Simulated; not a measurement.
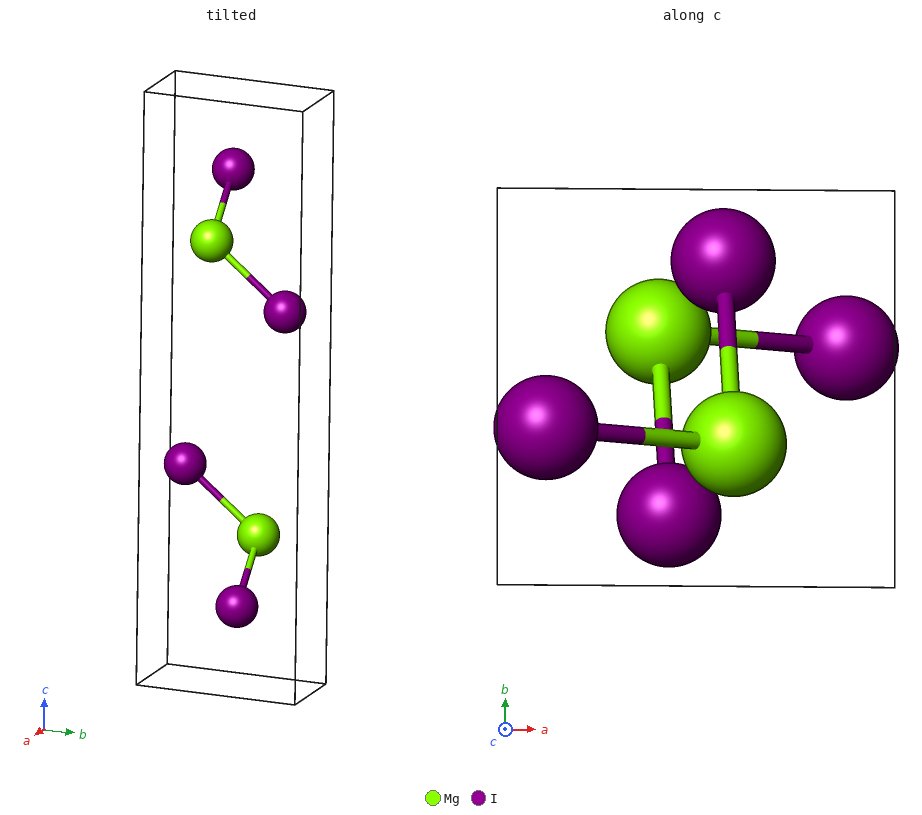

Crystal structure, ball-and-stick style, seen slightly off an axis and along the c axis. Atoms at the boundary of the conventional unit cell (the box) are drawn once for each face, edge or corner they touch.

MgI₂, space group P-1 (No. 2), a = 4.399 Å, b = 4.401 Å, c = 16.112 Å, α = 95.68°, β = 94.03°, γ = 90.02°. It goes back to a structure type filled with these elements by a generator (whether the compound takes this form wasn't checked). Earlier steps of the study may have refined or changed the cell and positions. The program was used for an electronic-structure calculation on it.

This one geometry was computed with an electronic-structure code (DFT, plane waves, PAW) at three levels of theory: HSE06, PBE and PBE with spin-orbit coupling.

**How does the band gap change with the level of theory?**

PBE with spin-orbit coupling: a gap of 3.26 eV, direct; PBE: a gap of 3.34 eV, indirect; HSE06: a gap of 4.36 eV, indirect.

**Collect the results in a table.**

| level | cutoff (eV) | k-mesh of the run's cell | gap (eV) | pressure (GPa) |
| --- | --- | --- | --- | --- |
| HSE06 | 420 | 4×4×1 | 4.36 | -0.4 |
| PBE | 420 | 6×6×2 | 3.34 | 0.0 |
| PBE with spin-orbit coupling | 420 | 6×6×2 | 3.26 | 0.0 |

Gaps are taken on the k-mesh, the band path or extra points of each run.

Wall-clock times with 6 atoms in the input: PBE single point, 63 s; PBE single point with spin-orbit coupling, 4.8 min; HSE06 single point, 7 min. They ran on 4 threads of Arm Neoverse V1. The times give a sense of scale, and aren't a controlled comparison. The hosts were shared, and the program was a development build.
